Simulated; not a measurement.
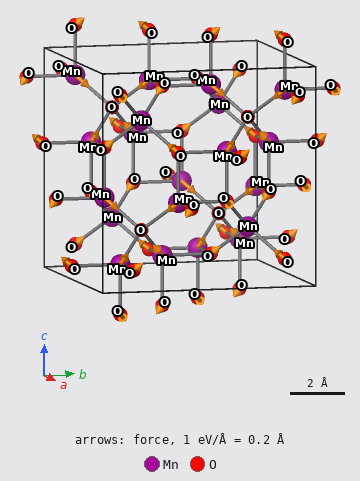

Starting geometry of a crystal of MnO (a generated structure, set up in F-43m) (coarse preliminary run) with the computed forces as orange arrows. The picture is a ball-and-stick view of the conventional cell (4 times the calculation's cell), seen slightly off an axis. Lengths and directions refer to the drawn axes.

All numbers below come from DFT PBE, scalar-relativistic, plane waves, PAW. (plane-wave cutoff 420 eV; k-point mesh 4 × 4 × 4; occupations gaussian; smearing width 0.1 eV; collinear spin; cell and atoms relaxed; force threshold 0.04 eV/Å; at most 70 steps)

> What follows when this structure is relaxed?

It isn't relaxed: the largest force vector, on Mn atoms, is 3.77 eV/Å. The final displacements follow the starting forces only in part (cosine between the two patterns 0.50). The largest moves relative to the cell, 0.15 Å, are those of O atoms. By element the largest moves are O 0.15 Å, Mn 0.13 Å. The drawn cell changes as follows: a 8.301 → 7.993 Å (−3.7 %), b = c 8.301 → 9.034 Å (+8.8 %), α 90.0° → 90.4°; the volume changes by +14.1 %. Some distances before and after: Mn–Mn 2.677 → 2.946 Å, Mn–Mn 2.677 → 2.926 Å, Mn–O 1.893 → 2.096 Å, Mn–O 1.893 → 2.053 Å. Among the angles between lasting bonds that change: O–Mn–O 109.5° → 127.3°, Mn–O–Mn 109.5° → 123.0°, Mn–O–Mn 109.5° → 119.5°. The space group (tolerance 0.01 Å) goes from F-43m (No. 216) to Imm2 (No. 44). The energy falls by 209 meV per atom in 9 accepted moves (11 points after the start). The largest force component goes from 2.3 to 0.029 eV/Å. Pressure: 21.43 GPa at the start and −0.14 GPa at the end. At 2 points the geometry stayed and the basis and grid were re-selected for the new cell (energy shift of 13.6 meV per atom at most each time). Cost: 12 min on 1 thread of Arm Neoverse V1 (shared host), peak memory 0.63 GiB.
